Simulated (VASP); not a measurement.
**Energy of Li2H along an even scaling of the cell**

System: Li2H (P-3m1, 3 atoms in the cell).
Method: Kohn-Sham DFT of a periodic cell, PBE, VASP PAW PBE potentials, recommended, no spin polarisation (VASP 6.6.1).

The 7 runs differ only in the geometry, by an even scaling of the cell at fixed fractional positions. The structure was built on a prototype by a generator; it need not be a known phase.

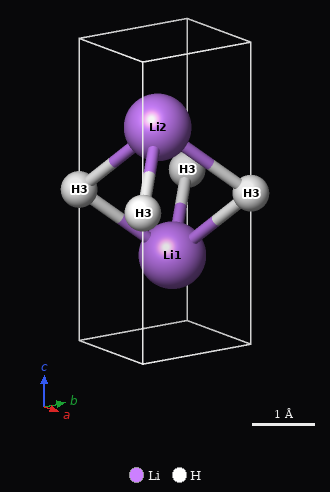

Figure 1. The structure of run 4 (ball-and-stick view of the cell of the calculation, seen slightly off an axis; atoms are numbered from 1 in the order of the input).

**INCAR of run 4**
```
  PREC = Accurate
  ENCUT = 520
  EDIFF = 1E-7
  ISMEAR = -1
  SIGMA = 0.05
  LREAL = F
  LASPH = T
  NELM = 60
  ALGO = Normal
  ISIF = 2
  LWAVE = F
  LCHARG = T
  GGA = PE
  LELF = T
  LVHAR = T
  NBANDS = 10
```

**KPOINTS of run 4**
```
Automatic mesh
0
Gamma
  11 11 6
```

**POSCAR of run 4**
```
Li2H
1.0
    2.8373600000      0.0000000000      0.0000000000
   -1.4186800000      2.4572300000      0.0000000000
    0.0000000000      0.0000000000      4.9884700000
Li H
2 1
Direct
    0.3333300000      0.6666700000      0.2643000000
    0.6666700000      0.3333300000      0.7357000000
    0.0000000000      0.0000000000      0.5000000000
```

Command:
```bash
cat potpaw_PBE.64/Li_sv/POTCAR potpaw_PBE.64/H/POTCAR > POTCAR
mpirun -np 1 vasp_std > vasp.out
```

Run 2 has the same physical settings and fractional positions; its lattice vectors (Å) are:
```
   2.799013    0.000000    0.000000
  -1.399506    2.424020    0.000000
   0.000000    0.000000    4.921050
```

**Results, with one run withheld**

| run | volume per atom (Å³) | free energy per atom, from the lowest run given (meV) | pressure (GPa) |
| --- | --- | --- | --- |
| 1 | 10.898 | 3.68 | 1.53 |
| 2 | 11.130 | ? | ? |
| 3 | 11.361 | 0.42 | 0.36 |
| 4 | 11.593 | 0.00 | −0.14 |
| 5 | 11.825 | 0.30 | −0.61 |
| 6 | 12.057 | 1.23 | −1.03 |
| 7 | 12.289 | 2.78 | −1.43 |

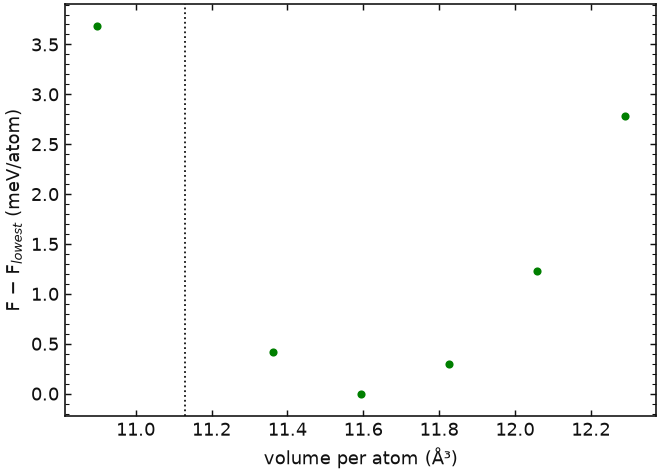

Figure 2. Free energy per atom of the runs given; the dotted line marks run 2.

What should run 2 give?

A cubic polynomial in V^(−2/3) (the Birch–Murnaghan form), fitted to the 6 runs given, misses them by at most 0.01 meV per atom. With x = V^(−2/3) − 0.19453 Å⁻², it reads F = 0.011351 − 52.503 x + 52602 x² − 55857 x³ (meV per atom). At run 2 it gives 1.62 meV per atom, and the run itself gives 1.62. The slope of the fit gives a pressure −dF/dV of 1.12 GPa there, and the run prints 0.92 GPa. The two needn't agree exactly: the fit is approximate, and the printed stress carries an error of its own. The fit has its minimum at 11.610 Å³ per atom, where V d²F/dV² gives 24.5 GPa. Cell shape and fractional positions are held, so this is the stiffness under even scaling; the relaxed bulk modulus wasn't computed.

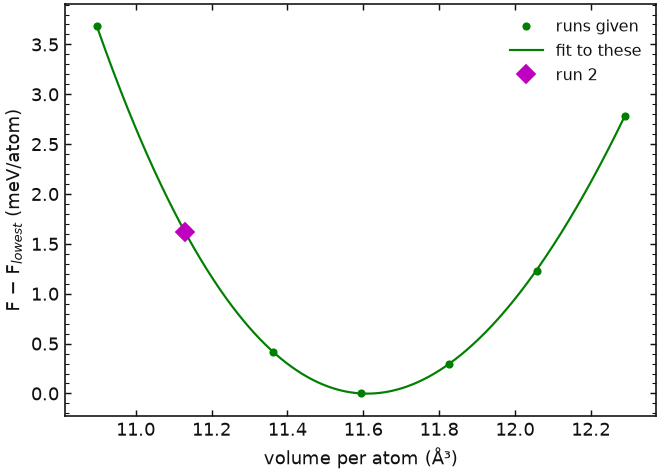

Figure 3. The fit and the withheld run.

**OSZICAR and lines of OUTCAR (run 2)**
```
N       E                     dE             d eps       ncg     rms          rms(c)
DAV:   1     0.170979668846E+02    0.17098E+02   -0.35026E+03  4120   0.643E+02
DAV:   2    -0.526771486700E+01   -0.22366E+02   -0.21863E+02  5154   0.131E+02
DAV:   3    -0.815842118233E+01   -0.28907E+01   -0.28733E+01  6676   0.361E+01
DAV:   4    -0.820961536422E+01   -0.51194E-01   -0.51150E-01  5512   0.523E+00
DAV:   5    -0.821007043277E+01   -0.45507E-03   -0.45505E-03  5844   0.451E-01    0.290E+00
DAV:   6    -0.795873496607E+01    0.25134E+00   -0.28342E-01  4714   0.164E+00    0.138E+00
DAV:   7    -0.788827248269E+01    0.70462E-01   -0.28476E-01  5170   0.180E+00    0.247E-01
DAV:   8    -0.789059927953E+01   -0.23268E-02   -0.95802E-03  4908   0.548E-01    0.714E-02
DAV:   9    -0.789051881993E+01    0.80460E-04   -0.69504E-04  6286   0.107E-01    0.142E-02
DAV:  10    -0.789051568434E+01    0.31356E-05   -0.12513E-05  5082   0.275E-02    0.510E-03
DAV:  11    -0.789051638558E+01   -0.70123E-06   -0.17424E-06  5604   0.971E-03    0.166E-03
DAV:  12    -0.789051650701E+01   -0.12143E-06   -0.20898E-08  3820   0.138E-03    0.107E-03
DAV:  13    -0.789051666294E+01   -0.15593E-06   -0.22383E-08  3058   0.121E-03    0.195E-04
DAV:  14    -0.789051664436E+01    0.18583E-07   -0.46093E-09  2764   0.533E-04
   1 F= -.78905166E+01 E0= -.78874904E+01  d E =-.605253E-02
[... from OUTCAR:]
  free energy    TOTEN  =        -7.89051664 eV
  energy without entropy =       -7.88446412  energy(sigma->0) =       -7.88749038
 E-fermi :   2.0039     XC(G=0):  -7.9620     alpha+bet : -9.7869
  free  energy   TOTEN  =        -7.8905166444 eV
  energy  without entropy=       -7.8844641189  energy(sigma->0) =       -7.88749038
```

Wall time of the runs with 3 atoms in the input: PBE equation of state (6 runs), 39 to 42 s each; PBE single point, 43 s. They ran on one MPI rank of AMD EPYC 9R14 (Zen 4). This isn't a like-for-like benchmark. The hosts were shared with other jobs, which can slow a run.
